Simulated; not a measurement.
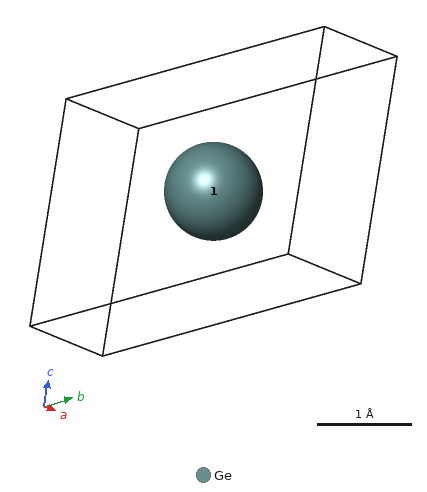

Figure 1. The structure as given in the input (ball-and-stick view of the cell of the calculation, seen slightly off an axis; atoms are numbered from 1 in the order of the input). Near neighbours in the crystal (not all of them lie inside the picture): Ge has 12 Ge at 3.02 to 3.03 Å.

# Band-structure calculation, with input and output: Ge

The run: band-structure calculation of Ge (1 atom in the cell). Method and program: DFT PBE, scalar-relativistic, plane waves, PAW, no spin polarisation.

The structure was made by a generator, so it may or may not be a known phase. Figures and captions count atoms from 1; the log counts them from 0 in places.

### Log
```
scf.n_extra_bands = 6 over 7 filled bands (N_el = 14.0): the run solves 13 bands
Engine: dft, aarch64-unknown-linux-gnu
Pseudopotentials: kind: paw
Pseudopotential: Ge, paw, valence charge 14, recommended cutoff 420 eV (normal), Ge.paw
Functional definition: PBE
  parameter kappa = 0.804
  parameter beta = 0.06672455060314922
  exchange = pbe_x(kappa = kappa, mu = beta*pi^2/3)
  correlation = pbe_c(beta = beta)
Crystal: 1 atoms, lattice volume = 19.561 Å³
Basis set: ecut = 420 eV, 381 PW (Γ), exchange–correlation on 48×48×48 points (8 copies of the dense FFT grid, shifted against one another)
Bands: 13, of which v1, the nominal top of the filled ones, is band 7 counted from 1 (6 counted from 0)
Symmetry: 12 space group operations
Space group: R-3m (ITA 166), of the structure as read, at distance tolerance 2.7e-5 Å
k-points: 1313 of 13824
Non-local potential: Ge, projectors of the file, l = 0: 2, l = 1: 2, l = 2: 3, l = 3: 1
PAW form: soft (Blöchl's): semilocal exchange-correlation on the pseudo side does not see the compensation charge
PAW one-centre angular grid: Ge, 590 points (default); XC on 64 Gauss nodes
Initial density: superposition of atomic densities (neutral atoms: chi_scale 0, normalization atom), corrected by the library's trained network
Initial wavefunctions: pseudopotential atomic-orbital guess
Functional: x = pbe(κ = 0.804, μ = 0.2195149727645171), c = pbe(β = 0.06672455060314922)
SCF iter   1: F=—  HF=-4294.654899 eV  |F-HF|=—  |Δ(HF+E_count)|=         —  Δρ=8.83e-4  dr2=1.40e-4  ethr=1.77e-3  ⟨swp⟩=5.0  Hψ=97367  notcnv=0  defer=306
preconditioner: auto → none  [metal: Δε(μ)=0.004 eV  Ē_g=30.261 eV  σ=0.100 eV  W_gap=0.02  n_scr=8 (ndim 8)  ℏωp=31.4 eV  f_vac=0.000  D(μ)=0.55/eV (n_scr^D=0)  sad-step TF]
SCF iter   2: F=—  HF=-4294.654759 eV  |F-HF|=—  |Δ(HF+E_count)|=   1.41e-4  Δρ=5.23e-4  dr2=4.09e-5  ethr=1.00e-6  ⟨swp⟩=2.0  Hψ=35380  notcnv=0  defer=321
SCF iter   3: F=—  HF=-4294.654771 eV  |F-HF|=—  |Δ(HF+E_count)|=   1.29e-5  Δρ=2.32e-4  dr2=9.09e-6  ethr=2.92e-7  ⟨swp⟩=2.0  Hψ=21740  notcnv=0  defer=321
SCF iter   4: F=—  HF=-4294.654777 eV  |F-HF|=—  |Δ(HF+E_count)|=   5.20e-6  Δρ=3.46e-5  dr2=3.08e-7  ethr=6.49e-8  ⟨swp⟩=1.2  Hψ=15978  notcnv=0  defer=321
iter 5 did not close the SCF: its close was put off for the readings that it lacked (scf_convergence_deferred on its scf_iter line)
SCF iter   5: F=-4294.654776 eV  HF=-4294.654776 eV  |F-HF|=3.80e-8  |Δ(HF+E_count)|=   1.19e-7  Δρ=1.47e-5  dr2=4.95e-8  ethr=2.20e-9  ⟨swp⟩=2.5  Hψ=24874  notcnv=0  defer=321
SCF iter   6: F=-4294.654776 eV  HF=-4294.654776 eV  |F-HF|=3.46e-10  |Δ(HF+E_count)|=   1.69e-8  Δρ=1.13e-6  dr2=2.65e-10  ethr=3.54e-10  ⟨swp⟩=6.6  Hψ=88591  notcnv=0
SCF 1 converged in 6 iterations: F = -4294.654776 eV  dr2 = 2.65e-10
  greatest PAW one-centre occupation: 0.998 electrons in one spin orbital (limit 2), on the Ge atom at site 0 (counted from 0), in its partial waves of l = 2
```

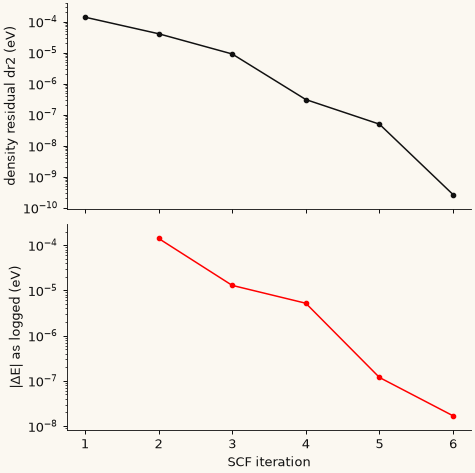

Figure 2. Convergence of the self-consistent field: density residual dr2 and size of the energy change against the SCF iteration. The residual falls at every step.

```
NSCF: frozen V_eff on 101 k-points
NSCF: frozen V_eff on 2255 k-points
SCF converged after 6 iterations
Free energy (F): -4294.654776 eV
Harris-Foulkes:  -4294.654776 eV  (|F-HF|=3.46e-10)
Internal energy: -4294.652030 eV  (E = F + TS)
E sigma→0 (E₀):  -4294.653403 eV
Entropy (-TS):   -0.002747 eV (-2.747 meV/atom)
Fermi energy:    10.638053 eV
--- Per-component energies (eV) ---
  E_band       = -119.642173
  E_kinetic    = 109.751088
  E_local      = -2155.856657  (includes V_loc(G=0)·N_el)
  E_nonlocal   = 414.615994
  E_hartree    = 940.696805
  E_xc         = -75.462215
  E_vxc        = -64.305019  (∫ρ·V_xc dr)
  E_paw        = -2015.691934  (= ΣΔE_a)
  E_vpaw       = -305.240782  (= ΣTr[D̂ρ^β])
  E_aug_tail   = 0.000233  (compensation charges beyond the density's cutoff)
  E_ewald      = -1512.705343
  E_smearing   = -0.002747  (= −TS)
  E_closure    = 0.000000  (closes the sum)
  Σ components = -4294.654776   (vs F -4294.654776, Δ=0.00e0)
--- Forces (eV/Å), atoms counted from 1 ---
  atom   1  Ge     0.00000000    -0.00000000     0.00000000
  max |Σ_I F_I| component: 8.41e-30 eV/Å
--- Stress (GPa, compression-positive) ---
        0.006602       0.000000       0.000000
        0.000000       0.006602       0.000000
        0.000000       0.000000       0.025650
  P = ⅓ Tr σ = 0.0130 GPa (0.130 kbar)
--- Band table (eV; the first three rows and the last of 1313) ---
  k-point 0: bands = ["-14.1266", "-14.1266", "-14.1258", "-14.0826", "-14.0826", "-2.2908", "19.2170", "19.2170", "19.2717", "24.3173", "24.3173", "24.3867", "25.5239"]
  k-point 1: bands = ["-14.1265", "-14.1258", "-14.1250", "-14.0826", "-14.0826", "-2.2487", "18.7693", "19.1510", "19.1992", "23.9389", "24.4348", "24.4969", "26.2869"]
  k-point 2: bands = ["-14.1264", "-14.1235", "-14.1226", "-14.0826", "-14.0826", "-2.1226", "17.6528", "18.9729", "19.0185", "23.4938", "24.7527", "24.8156", "27.3173"]
  k-point 1312: bands = ["-14.1276", "-14.1228", "-14.1228", "-14.0393", "-14.0393", "2.7945", "5.2709", "17.2166", "17.2166", "22.3334", "23.0477", "23.0477", "24.3244"]
--- Löwdin populations: 1 site ---
  site symbol       q [e]
     0     Ge     13.9663
  spilling = 0.002407 (of n_electrons = 14.000000)
--- Bader charges: 1 site ---
  site symbol  charge [e]  shift [e]
     0     Ge      0.0000     0.0000
  estimated error of the sums over rays = 1.5e-7 e
```

### File bader_charges.tsv
```
# site	symbol	x_ang	y_ang	z_ang	partial_charge_e	electrons	volume_ang3	relative_density_drop	shared_charge_e	partial_wave_shift_e
# quadrature_error_electrons = 1.5e-7
0	Ge	0.0000	0.0000	3.6984	0.00000	32.00000	19.56	-	0.00000	0.00000
```

### File populations.tsv
```
# site	symbol	l	j	q
# orbitals = lowdin
# n_electrons = 14.000000
# spilling = 0.002407
0	Ge	0_4S	-	1.723297
0	Ge	1_4P	-	2.244349
0	Ge	2_3D	-	9.998654
```

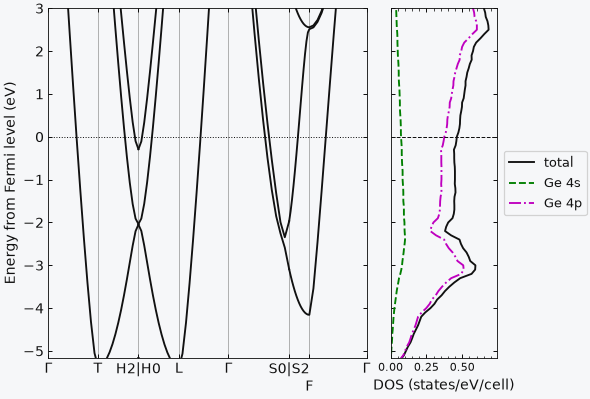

Figure 3. Band structure along Γ–T–H2|H0–L–Γ–S0|S2–F–Γ and density of states (projected on Löwdin-orthogonalised atomic shells), with energies from the Fermi level. Bands cross the Fermi level: a metal at this level of theory.

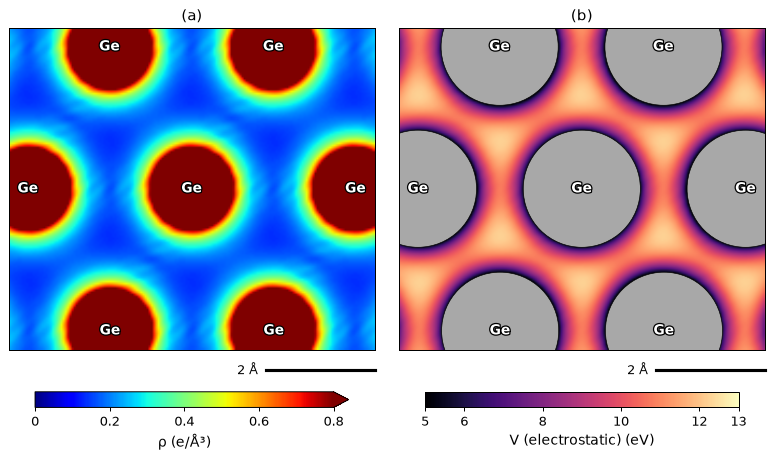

Figure 4. (a) valence charge density (pseudo); (b) electrostatic potential energy of an electron on the (111) plane of the conventional cell. Grey discs, where drawn, cover atomic cores. Ge–Ge (3.02 Å): ρ at the midpoint is about 0.16 e/Å³. Away from the nuclei the density in this plane falls to 0.14 e/Å³ at its lowest. Outside the cores the potential energy rises away from the atoms and is highest about 1.7 Å from the nearest atoms; outside the discs it spans about 7 eV, and its zero is arbitrary. In a PAW calculation such maps are meaningful between the atoms, not at the nuclei.

This output came from the following input.

### Input file
```yaml
crystal:
  lattice:
    - [1.5133342408, 0.8737239313, 2.4656314752]
    - [-1.5133342408, 0.8737239313, 2.4656314752]
    - [0.0, -1.7474478626, 2.4656314752]
  atoms:
    - { symbol: Ge, position: [0.5, 0.5, 0.5] }
basis:
  ecutwfc: 420
kpoints:
  mp_grid: { grid: [24, 24, 24] }
  band_path:
    path:
      - [[0.0, 0.0, 0.0], [0.5, 0.5, 0.5], [0.7496188, 0.2503812, 0.5]]
      - [[0.5, -0.2503812, 0.2503812], [0.5, 0.0, 0.0], [0.0, 0.0, 0.0], [0.3751906, -0.3751906, 0.0]]
      - [[0.6248094, 0.0, 0.3751906], [0.5, 0.0, 0.5], [0.0, 0.0, 0.0]]
    npoints: 14
hamiltonian:
  xc: pbe
scf:
  occupations: { method: gaussian, width: 0.1 }
  n_extra_bands: 6
output:
  forces: true
  stress: true
  eigenvalues: true
  populations: true
  dos: { projected: true, de: 0.02, nscf_kmesh: { grid: [29, 29, 29] } }
  bader: true
  write_density: true
  write_potential: true
  elf: true
  volumetric_format: npy
```

Run as:
```bash
dft run input.yaml --threads 1 --pin off --max-ram 2560MiB --backend cpu --events-out ev --progress --plain --runs-dir out
```

### Key numbers

- outcome: converged
- space group (tolerance 0.01 Å): Fm-3m (225)
- electrons treated: 14
- free energy: −4294.6548 eV
- Fermi energy: 10.638 eV
- gap on the k-point mesh: none (metallic)
- pressure: 0.01 GPa
- largest force (length of the vector): under 0.001 eV/Å
- hardware: 1 thread of Arm Neoverse V2, 24 GiB of memory available, shared host
- wall time: 36 s
- peak memory: 0.65 GiB
